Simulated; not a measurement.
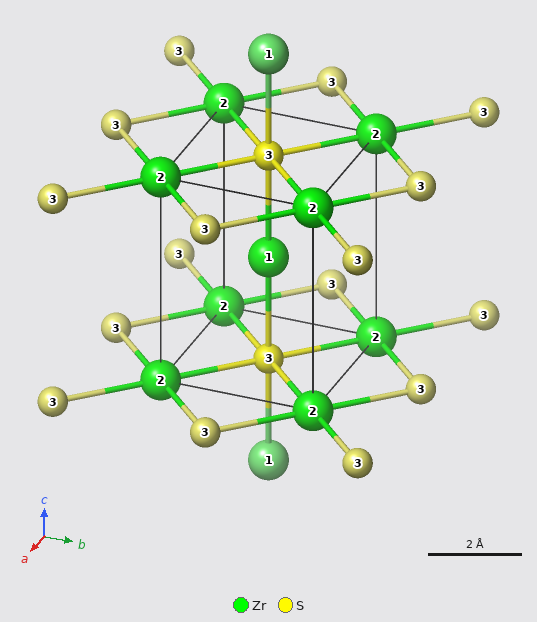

**Figure 1.** The structure as given in the input (ball-and-stick view of the cell of the calculation, seen at an oblique angle; neighbours outside the cell are drawn fainter; atoms are numbered from 1 in the order of the input). An atom can appear more than once, as a periodic image. Near neighbours in the periodic cell (some may lie outside the picture): Zr has 2 S at 2.50 Å; Zr has 4 S at 2.52 Å; S has 6 Zr at 2.50 to 2.52 Å.

**Geometry relaxation, with input and output: Zr2S**

The run: geometry relaxation of Zr2S (P4/mmm, 3 atoms in the cell). Method and program: DFT PBE, scalar-relativistic, plane waves, PAW, no spin polarisation.

The structure was made by a generator, so it may or may not be a known phase. Figures and captions count atoms from 1; the log counts them from 0 in places.

**Output**
```
Engine: dft, aarch64-unknown-linux-gnu
Pseudopotentials: kind: paw
Pseudopotential: Zr, paw, valence charge 12, recommended cutoff 420 eV (normal), Zr.paw
Pseudopotential: S, paw, valence charge 6, recommended cutoff 420 eV (normal), S.paw
Functional definition: PBE
  parameter kappa = 0.804
  parameter beta = 0.06672455060314922
  exchange = pbe_x(kappa = kappa, mu = beta*pi^2/3)
  correlation = pbe_c(beta = beta)
Crystal: 3 atoms, lattice volume = 63.284 Å³
Basis set: ecut = 420 eV, 1245 PW (Γ), exchange–correlation on 48×48×72 points (8 copies of the dense FFT grid, shifted against one another)
Bands: 19, of which v1, the nominal top of the filled ones, is band 15 counted from 1 (14 counted from 0)
Symmetry: 16 space group operations
Space group: P4/mmm (ITA 123), of the structure as read, at distance tolerance 4.0e-5 Å
k-points: 216 of 1960
Non-local potential: Zr, projectors of the file, l = 0: 3, l = 1: 2, l = 2: 2, l = 3: 2
Non-local potential: S, projectors of the file, l = 0: 2, l = 1: 2, l = 2: 2
PAW form: soft (Blöchl's): semilocal exchange-correlation on the pseudo side does not see the compensation charge
PAW one-centre angular grid: Zr, 590 points (default); XC on 64 Gauss nodes
PAW one-centre angular grid: S, 110 points (default); XC on 64 Gauss nodes
Initial density: superposition of atomic densities (neutral atoms: chi_scale 0, normalization atom), corrected by the library's trained network
Initial wavefunctions: pseudopotential atomic-orbital guess
Functional: x = pbe(κ = 0.804, μ = 0.2195149727645171), c = pbe(β = 0.06672455060314922)
SCF iter   1: F=—  HF=-9272.466729 eV  |F-HF|=—  |Δ(HF+E_count)|=         —  Δρ=5.43e-3  dr2=2.10e-2  ethr=1.77e-3  ⟨swp⟩=5.1  Hψ=19434  notcnv=0
preconditioner: auto → Kerker (q_TF=auto, 2.409 Å⁻¹)  [metal: Δε(μ)=0.019 eV  Ē_g=6.599 eV  σ=0.100 eV  W_gap=0.11  n_scr=14 (ndim 8)  ℏωp=17.5 eV  f_vac=0.000  D(μ)=1.29/eV (n_scr^D=6)]
SCF iter   2: F=—  HF=-9272.461382 eV  |F-HF|=—  |Δ(HF+E_count)|=   5.35e-3  Δρ=3.08e-3  dr2=7.17e-3  ethr=7.01e-5  ⟨swp⟩=1.1  Hψ=5871  notcnv=0
SCF iter   3: F=—  HF=-9272.460372 eV  |F-HF|=—  |Δ(HF+E_count)|=   1.01e-3  Δρ=8.07e-4  dr2=6.29e-4  ethr=2.39e-5  ⟨swp⟩=2.2  Hψ=5679  notcnv=0
SCF iter   4: F=—  HF=-9272.460279 eV  |F-HF|=—  |Δ(HF+E_count)|=   9.26e-5  Δρ=2.61e-4  dr2=8.86e-5  ethr=2.10e-6  ⟨swp⟩=2.0  Hψ=4840  notcnv=0
SCF iter   5: F=—  HF=-9272.460410 eV  |F-HF|=—  |Δ(HF+E_count)|=   1.31e-4  Δρ=7.28e-5  dr2=5.59e-6  ethr=2.95e-7  ⟨swp⟩=2.0  Hψ=4608  notcnv=0
SCF iter   6: F=—  HF=-9272.460409 eV  |F-HF|=—  |Δ(HF+E_count)|=   1.25e-6  Δρ=1.92e-5  dr2=3.04e-7  ethr=1.86e-8  ⟨swp⟩=2.1  Hψ=6129  notcnv=0
SCF iter   7: F=-9272.460409 eV  HF=-9272.460409 eV  |F-HF|=4.15e-10  |Δ(HF+E_count)|=   6.71e-9  Δρ=3.95e-6  dr2=9.24e-9  ethr=3.33e-10  ⟨swp⟩=7.8  Hψ=24920  notcnv=0
the search or the solves at the SCF's close seem to have found levels that the self-consistency loop had missed (the run counts 1). By its estimate they hold under 1e-12 electrons; where the run keeps them, the occupations were computed again with them
SCF 1 converged in 7 iterations: F = -9272.460409 eV  dr2 = 9.24e-9
  greatest PAW one-centre occupation: 0.996 electrons in one spin orbital (limit 2), on the Zr atom at site 0 (counted from 0), in its partial waves of l = 0
relax step   1: F+E_penalty+E_count = -9272.46040886 eV  Δ(F+E_penalty+E_count) = +0.000e0 eV  max|allowed force component| = 2.764e-28 eV/Å  Δτ_max = 0.0000 Å  P = +0.012 GPa  Ω = 63.284 Å³  (7 SCF iters, dr2 threshold 1.00e-7 eV, accepted)
Crystal: 3 atoms, lattice volume = 63.298 Å³
Initial density: handed on by an earlier stage of this run
Initial wavefunctions: those handed on with the density
iter 1 solved again at ethr=3.16e-7 eV; its pass at ethr=3.10e-3 eV (dr2=9.47e-5 eV) is discarded
SCF iter   1: F=—  HF=-9272.460474 eV  |F-HF|=—  |Δ(HF+E_count)|=         —  Δρ=3.21e-4  dr2=1.22e-4  ethr=3.16e-7  ⟨swp⟩=2.0  Hψ=24501  notcnv=0
preconditioner: auto → Kerker (q_TF=auto, 2.409 Å⁻¹)  [metal: Δε(μ)=0.016 eV  Ē_g=6.546 eV  σ=0.100 eV  W_gap=0.09  n_scr=14 (ndim 8)  ℏωp=17.5 eV  f_vac=0.000  D(μ)=1.28/eV (n_scr^D=6)]
SCF iter   2: F=—  HF=-9272.460596 eV  |F-HF|=—  |Δ(HF+E_count)|=   1.22e-4  Δρ=1.69e-4  dr2=1.81e-5  ethr=3.16e-7  ⟨swp⟩=2.0  Hψ=4812  notcnv=0
SCF iter   3: F=—  HF=-9272.460591 eV  |F-HF|=—  |Δ(HF+E_count)|=   5.35e-6  Δρ=5.94e-5  dr2=2.70e-6  ethr=6.02e-8  ⟨swp⟩=2.3  Hψ=5105  notcnv=0
SCF iter   4: F=-9272.460590 eV  HF=-9272.460590 eV  |F-HF|=3.91e-8  |Δ(HF+E_count)|=   6.98e-7  Δρ=1.11e-5  dr2=9.59e-8  ethr=1.00e-9  ⟨swp⟩=6.5  Hψ=26726  notcnv=0
SCF 2 converged in 4 iterations: F = -9272.460590 eV  dr2 = 9.59e-8
relax step   2: F+E_penalty+E_count = -9272.46059007 eV  Δ(F+E_penalty+E_count) = -1.812e-4 eV  max|allowed force component| = 4.207e-30 eV/Å  Δτ_max = 0.0000 Å  P = -0.017 GPa  Ω = 63.298 Å³  energy of the carried Pulay correction = -2.661e-6 eV  (4 SCF iters, dr2 threshold 3.00e-7 eV, accepted)
Initial wavefunctions: pseudopotential atomic-orbital guess (no wavefunctions were taken with the density)
iter 1 solved again at ethr=1.84e-7 eV; its pass at ethr=3.10e-3 eV (dr2=5.51e-5 eV) is discarded
SCF iter   1: F=—  HF=-9272.460450 eV  |F-HF|=—  |Δ(HF+E_count)|=         —  Δρ=1.18e-5  dr2=1.01e-7  ethr=1.84e-7  ⟨swp⟩=2.9  Hψ=29540  notcnv=0
preconditioner: auto → Kerker (q_TF=auto, 2.409 Å⁻¹)  [metal: Δε(μ)=0.019 eV  Ē_g=6.546 eV  σ=0.100 eV  W_gap=0.11  n_scr=14 (ndim 8)  ℏωp=17.5 eV  f_vac=0.000  D(μ)=1.28/eV (n_scr^D=6)]
SCF iter   2: F=—  HF=-9272.460594 eV  |F-HF|=—  |Δ(HF+E_count)|=   1.43e-4  Δρ=7.09e-6  dr2=3.94e-8  ethr=3.38e-10  ⟨swp⟩=2.0  Hψ=7350  notcnv=0
SCF iter   3: F=—  HF=-9272.460594 eV  |F-HF|=—  |Δ(HF+E_count)|=   3.69e-9  Δρ=2.17e-6  dr2=5.39e-9  ethr=1.31e-10  ⟨swp⟩=2.0  Hψ=4597  notcnv=0
SCF iter   4: F=—  HF=-9272.460594 eV  |F-HF|=—  |Δ(HF+E_count)|=  9.91e-10  Δρ=1.00e-6  dr2=3.83e-10  ethr=1.80e-11  ⟨swp⟩=2.0  Hψ=4560  notcnv=0
SCF iter   5: F=—  HF=-9272.460594 eV  |F-HF|=—  |Δ(HF+E_count)|=  6.55e-11  Δρ=2.15e-7  dr2=4.53e-11  ethr=1.28e-12  ⟨swp⟩=2.0  Hψ=5833  notcnv=0
SCF iter   6: F=-9272.460594 eV  HF=-9272.460594 eV  |F-HF|=1.82e-12  |Δ(HF+E_count)|=  1.82e-12  Δρ=9.89e-8  dr2=3.47e-12  ethr=1.00e-12  ⟨swp⟩=5.0  Hψ=16113  notcnv=0
SCF 3 converged in 6 iterations: F = -9272.460594 eV  dr2 = 3.47e-12
relax step   3: F+E_penalty+E_count = -9272.46059372 eV  Δ(F+E_penalty+E_count) = -3.648e-6 eV  max|allowed force component| = 3.616e-30 eV/Å  Δτ_max = 0.0000 Å  P = -0.017 GPa  Ω = 63.298 Å³  stress off target by 4.43e-2 GPa  SCF on the basis re-selected at this cell (its energy is not comparable with the rows above)  (6 SCF iters)
```

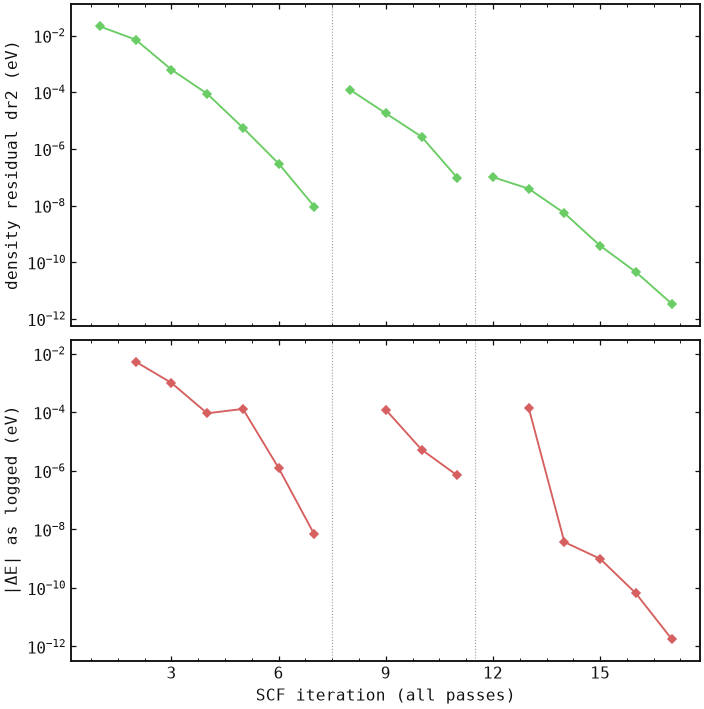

**Figure 2.** Convergence of the self-consistent field: density residual dr2 and size of the energy change against the SCF iteration. The dotted lines part the SCF passes of the relaxation: geometry steps, rejected trials and re-solves on a re-selected basis. The passes take 7, 4 and 6 iterations.

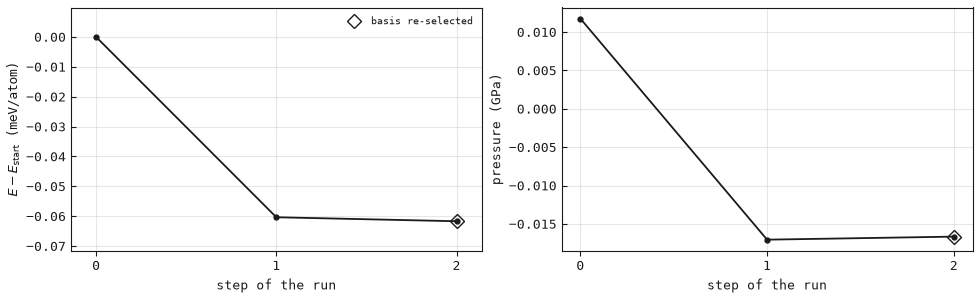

**Figure 3.** Progress of the relaxation, step by step (the first geometry is step 0 here and step 1 in the log). Over 1 geometry step the energy falls by 0.1 meV per atom. All forces vanish by symmetry, so only the cell relaxes. The pressure goes from 0.01 to −0.02 GPa. No atom moves by more than 0.005 Å relative to the cell. The space group stays P4/mmm (No. 123). A last SCF at the same geometry on a re-selected plane-wave basis shifts the energy by next to nothing (0.0 meV per atom). (Atoms are counted from 1 in the order of the input.)

```
basis re-selected at this cell: Δ(F+E_penalty+E_count) = -3.648e-6 eV, ΔP = +0.000 GPa vs the last step (what re-selecting the basis moved, of the pressure what is left beyond the Pulay correction that the steps carried, after the strain that the cell walked since its last selection, with what the two solves' SCF thresholds leave and, on support functions, any second-order correction that the steps lacked; it is no measure of the basis error at this ecutwfc). This SCF's stress stands 4.43e-2 GPa from its target on what of the cell is left free (relax.cell.stress_tol is 5.00e-2 GPa) and its largest allowed force component is 3.62e-30 eV/Å (relax.f_tol is 1.00e-2 eV/Å): within both
SCF converged after 6 iterations
Free energy (F): -9272.460594 eV
Harris-Foulkes:  -9272.460594 eV  (|F-HF|=1.82e-12)
Internal energy: -9272.454211 eV  (E = F + TS)
E sigma→0 (E₀):  -9272.457402 eV
Entropy (-TS):   -0.006383 eV (-2.128 meV/atom)
Fermi energy:    12.925316 eV
--- Per-component energies (eV) ---
  E_band       = -209.066190
  E_kinetic    = 776.956851
  E_local      = -1485.577948  (includes V_loc(G=0)·N_el)
  E_nonlocal   = 187.002770
  E_hartree    = 474.871678
  E_xc         = -422.198450
  E_vxc        = -471.804520  (∫ρ·V_xc dr)
  E_paw        = -6508.257696  (= ΣΔE_a)
  E_vpaw       = -165.386753  (= ΣTr[D̂ρ^β])
  E_aug_tail   = 0.000050  (compensation charges beyond the density's cutoff)
  E_ewald      = -2295.251466
  E_smearing   = -0.006383  (= −TS)
  E_closure    = 0.000000  (closes the sum)
  Σ components = -9272.460594   (vs F -9272.460594, Δ=0.00e0)
--- Forces (eV/Å), atoms counted from 1 ---
  atom   1  Zr     0.00000000     0.00000000     0.00000000
  atom   2  Zr     0.00000000     0.00000000     0.00000000
  atom   3  S      0.00000000     0.00000000     0.00000000
  max |Σ_I F_I| component: 8.09e-30 eV/Å
--- Stress (GPa, compression-positive) ---
       -0.002806      -0.000000      -0.000000
       -0.000000      -0.002806      -0.000000
       -0.000000      -0.000000      -0.044332
  P = ⅓ Tr σ = -0.0166 GPa (-0.166 kbar)
--- Band table (eV; the first three rows and the last of 216) ---
  k-point 0: bands = ["-36.4383", "-36.2882", "-14.6091", "-14.5847", "-14.5847", "-14.1588", "-14.1543", "-14.1543", "-2.6502", "8.1520", "9.2707", "9.2707", "9.3533", "10.0168", "12.6996", "12.6996", "13.0077", "13.2067", "13.5258"]
  k-point 1: bands = ["-36.4378", "-36.2887", "-14.6041", "-14.5834", "-14.5834", "-14.1682", "-14.1556", "-14.1556", "-2.6082", "7.8753", "9.2313", "9.2313", "9.4882", "10.0435", "12.8029", "12.8029", "13.0168", "13.1358", "13.6521"]
  k-point 2: bands = ["-36.4364", "-36.2900", "-14.5900", "-14.5801", "-14.5801", "-14.1941", "-14.1590", "-14.1590", "-2.4951", "7.2942", "9.1351", "9.1351", "9.7595", "10.1182", "12.9503", "13.0410", "13.0795", "13.0795", "13.8395"]
  k-point 215: bands = ["-36.4008", "-36.2703", "-14.7878", "-14.7878", "-14.5004", "-14.3250", "-14.3250", "-14.2264", "-1.7009", "6.8989", "7.3542", "7.3542", "11.4992", "11.4992", "11.8781", "14.5485", "14.6310", "14.6310", "16.0827"]
--- Relaxed structure (2 steps of the walk, 2 accepted, 1 SCFs on fresh bases) ---
  F+E_penalty+E_count = -9272.46059372 eV   max|allowed force component| = 3.616e-30 eV/Å   (the final SCF, on the basis selected at the relaxed cell)
  cell:  # Å, volume = 63.2985 Å³
    - [3.5599619497505577, -1.718983452529079e-34, 3.437966905058158e-34]
    - [-1.718983452529079e-34, 3.5599619497505577, 1.718983452529079e-34]
    - [6.04391118071502e-34, 2.4175644722860078e-34, 4.994619849703237]
  atoms:
    - { symbol: Zr, position: [0.5, 0.5, 0.5] }
    - { symbol: Zr, position: [1.3734276278865502e-34, -1.5793007630728298e-35, 3.0885345536808174e-84] }
    - { symbol: S, position: [0.5, 0.5, 0.0] }
```

**Trajectory as extended XYZ (Å, eV, eV/Å), 3 frames, from step=1 to step=3**
```
3
Lattice="3.5568 0.0000 0.0000 0.0000 3.5568 0.0000 0.0000 0.0000 5.0023" Properties=species:S:1:pos:R:3:forces:R:3 step=1 energy=-9272.46041 pressure_GPa=0.01
Zr    1.7784    1.7784    2.5011    0.0000   0.0000   0.0000
Zr    0.0000    0.0000    0.0000    0.0000   0.0000   0.0000
S     1.7784    1.7784    0.0000    0.0000   0.0000   0.0000
3
Lattice="3.5600 0.0000 0.0000 0.0000 3.5600 0.0000 0.0000 0.0000 4.9946" Properties=species:S:1:pos:R:3:forces:R:3 step=2 energy=-9272.46059 pressure_GPa=-0.02
Zr    1.7800    1.7800    2.4973    0.0000   0.0000   0.0000
Zr    0.0000    0.0000    0.0000    0.0000   0.0000   0.0000
S     1.7800    1.7800    0.0000    0.0000   0.0000   0.0000
3
Lattice="3.5600 0.0000 0.0000 0.0000 3.5600 0.0000 0.0000 0.0000 4.9946" Properties=species:S:1:pos:R:3:forces:R:3 step=3 energy=-9272.46059 pressure_GPa=-0.02
Zr    1.7800    1.7800    2.4973    0.0000   0.0000   0.0000
Zr    0.0000    0.0000    0.0000    0.0000   0.0000   0.0000
S     1.7800    1.7800    0.0000    0.0000   0.0000   0.0000
```

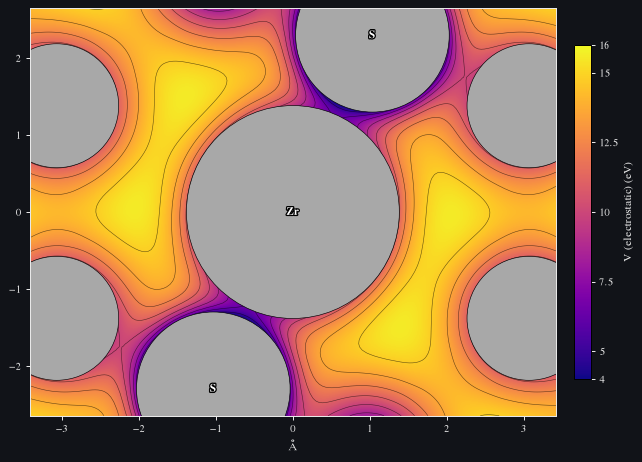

**Figure 4.** Electrostatic potential (local pseudopotential plus Hartree) felt by an electron on the (111) plane of the conventional cell. Grey discs, where drawn, cover atomic cores. The section cuts through Zr and S sites. Outside the cores the potential energy rises away from the atoms and is highest about 2.0 Å from the nearest atoms; outside the discs it spans about 11 eV, and its zero is arbitrary. In a PAW calculation such maps are meaningful between the atoms, not at the nuclei.

This output came from the following input.

**The input**
```yaml
crystal:
  lattice:
    - [3.5568245153, 0.0, 0.0]
    - [0.0, 3.5568245153, 0.0]
    - [0.0, 0.0, 5.0022893296]
  atoms:
    - { symbol: Zr, position: [0.5, 0.5, 0.5] }
    - { symbol: Zr, position: [0.0, 0.0, 0.0] }
    - { symbol: S, position: [0.5, 0.5, 0.0] }
basis:
  ecutwfc: 420
kpoints:
  mp_grid: { grid: [14, 14, 10] }
hamiltonian:
  xc: pbe
scf:
  occupations: { method: gaussian, width: 0.1 }
output:
  forces: true
  stress: true
  eigenvalues: true
  write_density: true
  write_potential: true
  elf: true
  volumetric_format: npy
relax:
  adjacent_minimum: "off"
  f_tol: 0.01
  max_steps: 80
  cell: { stress_tol: 0.05 }
```

Launch command:
```bash
dft run input.yaml --threads 1 --pin off --max-ram 2560MiB --backend cpu --events-out ev --progress --plain --runs-dir out
```

**Summary**

| quantity | value |
| --- | --- |
| outcome | converged |
| space group (tolerance 0.01 Å) | P4/mmm (123) |
| electrons treated | 30 |
| free energy | −9272.4606 eV |
| Fermi energy | 12.925 eV |
| gap on the k-point mesh | none (metallic) |
| pressure | −0.02 GPa |
| final volume | 63.30 Å³ |
| largest force (length of the vector) at the end | under 0.001 eV/Å |
| final cell | a = 3.560 Å, b = 3.560 Å, c = 4.995 Å, α = 90.00°, β = 90.00°, γ = 90.00° |
| hardware | 1 thread of Arm Neoverse V2, 24 GiB of memory available, shared host |
| wall time | 46 s |
| peak memory | 0.5 GiB |
